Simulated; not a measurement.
**TaO₂: density, localisation and related maps**

Input file:

```
crystal:
  lattice:
    - [1.5266892457, 0.881434447, 4.5670030927]
    - [-1.5266892457, 0.881434447, 4.5670030927]
    - [0.0, -1.7628688939, 4.5670030927]
  atoms:
    - { symbol: Ta, position: [0.5, 0.5, 0.5] }
    - { symbol: O, position: [0.7532840829, 0.7532840829, 0.7532840829] }
    - { symbol: O, position: [0.2467159171, 0.2467159171, 0.2467159171] }
basis:
  ecutwfc: 420
kpoints:
  mp_grid: { grid: [18, 18, 18] }
hamiltonian:
  xc: pbe
  dispersion: d3bj
scf:
  occupations: { method: gaussian, width: 0.1 }
output:
  forces: true
  stress: true
  eigenvalues: true
  write_density: true
  write_potential: true
  elf: true
  volumetric_format: npy
relax:
  adjacent_minimum: "off"
  f_tol: 0.01
  max_steps: 80
  cell: { stress_tol: 0.05 }
```

Run with:

```sh
dft run input.yaml --threads 1 --pin off --max-ram 2048MiB --backend cpu --events-out ev --progress --plain --runs-dir out
```

Below, planes, directions and counts refer to the conventional cell (a = 3.04 Å, b = 3.04 Å, c = 14.04 Å, α = 90.00°, β = 90.00°, γ = 120.00°).

The fields are those of the relaxed geometry.

Space group R-3m; a structure generated by program, which may or may not match a known phase; computed without spin polarisation.

Level of theory: DFT PBE+D3(BJ), scalar-relativistic, plane waves, PAW.

In a PAW calculation such maps are meaningful between the atoms, not at the nuclei.

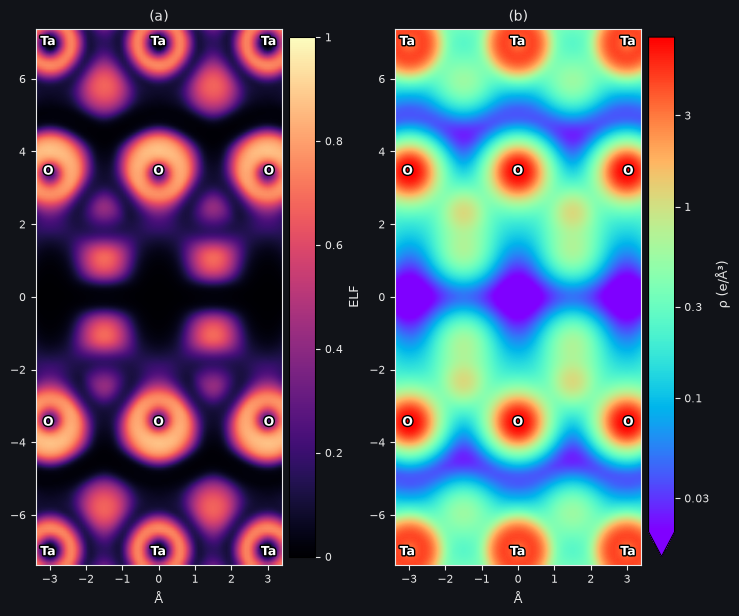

Figure 1. (a) electron localisation function; (b) valence charge density (pseudo) on the (100) plane of the conventional cell.

Question: Read the bonding off the picture.

Answer: The section cuts through Ta and O sites.
Atoms just off the plane (Ta, 0.9 Å away and O, 0.9 Å away) can leave unmarked features too.
Ta–Ta (3.04 Å): ρ is about 0.25 e/Å³ halfway; the ELF is about 0.15 at the midpoint: no localised pair shows between them.
Between the atoms the lowest density in this plane is 0.009 e/Å³.
The features right at Ta lie inside the PAW spheres, where the map follows smoothed inner orbitals and isn't to be read closely.

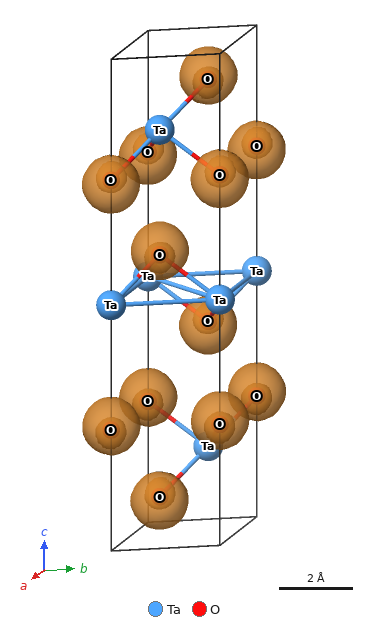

Figure 2. Isosurface of the electron localisation function at 0.75 (orange), seen slightly off an axis. Only the valence region is drawn (cores and ρ < 0.01 e/Å³ removed). Sticks mark near contacts.

Question: Identify the bonds, lone pairs and shells in this picture.

Answer: At this value the surface marks out six regions wrapped around O (the valence shell of each), counted in one cell of 9 atoms. Regions shared between cells count once.


Ta–O (2.08 Å): the ELF peaks at about 0.80 in the valence shell of O, 0.6 Å from its nucleus, and drops to about 0.20 between the two atoms (no localised pair shows between them).

Question: Metal or insulator at this level of theory?

Answer: It has no gap at the Fermi level in this calculation; for some compounds with open d or f shells that is a failure of the functional, or of the magnetic order tried, and not a property.

Timing: the PBE+D3(BJ) cell relaxation behind this (3 atoms in its input) took 5.6 min of wall time on one thread of Arm Neoverse N1, with a peak memory of 0.7 GiB. The host was shared, and the program was a development build.
